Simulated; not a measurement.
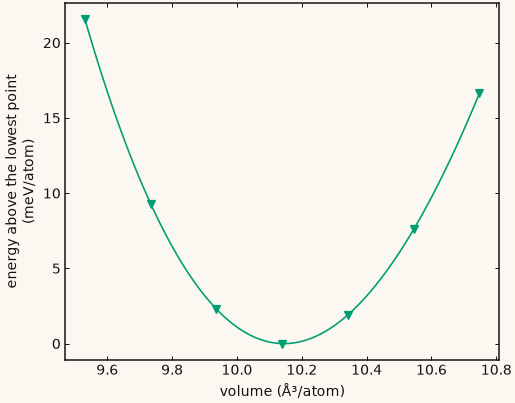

The figure shows the energy above the lowest point against volume for ZnO, space group Fm-3m (No. 225) (one of a set of cubic test structures, which need not be the stable phase).

Computed with a development build: equation of state of a cubic crystal from periodic Kohn-Sham density functional theory without spin, third-order Birch-Murnaghan fit to the free energies; pressure corrected for the finite basis. Level: PBE.

structure type rock salt; atoms in cell 2; space group number 225; lattice centring face-centred primitive; k mesh 43×43×43; occupation method Fermi–Dirac; occupation width 0.06123 eV; wave cutoff 420 eV; datasets soft-1 PAW; density tolerance 1e−07 eV; bands 13; density cutoff ratio 4; search for lower states default.

Q: What equilibrium volume and bulk modulus follow from the curve?

A: A third-order Birch–Murnaghan fit gives V0 = 10.14 Å³/atom, B0 = 166 GPa and B′ = 4.6.

Keep in mind: cubic model structure, not the ambient form.
